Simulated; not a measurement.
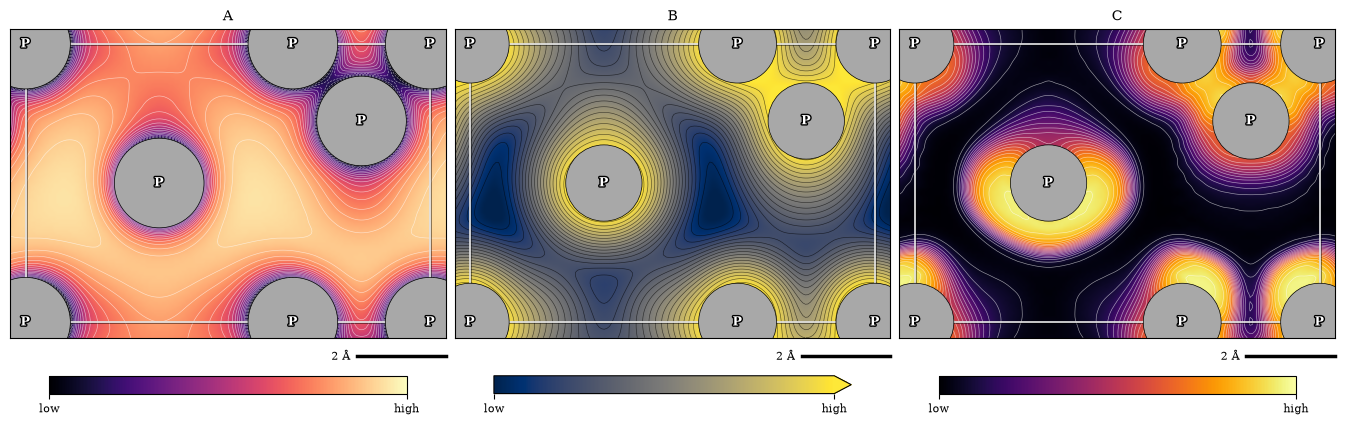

P: 3 fields on the (100) plane of the conventional cell, with unlabelled colour scales. Grey discs cover the atomic cores.

Space group Cmm2; a structure generated by program, which may or may not match a known phase.

Level of theory: DFT PBE, scalar-relativistic, plane waves, PAW.

### Which field does each panel show? The fields are: electron localisation function, electrostatic potential energy of an electron and valence pseudo-density.

Panel A: electrostatic potential energy of an electron (low next to the atoms, rising into the space between them). Panel B: valence pseudo-density. Panel C: electron localisation function. From the grid: P–P (2.32 Å): ρ at the midpoint is about 0.65 e/Å³; the ELF peaks at about 0.90 between the atoms.

The PBE cell relaxation behind this (4 atoms in its input) needed 11 min on one thread of Arm Neoverse V2, with a peak memory of 0.81 GiB. The host was shared, and the program was a development build.
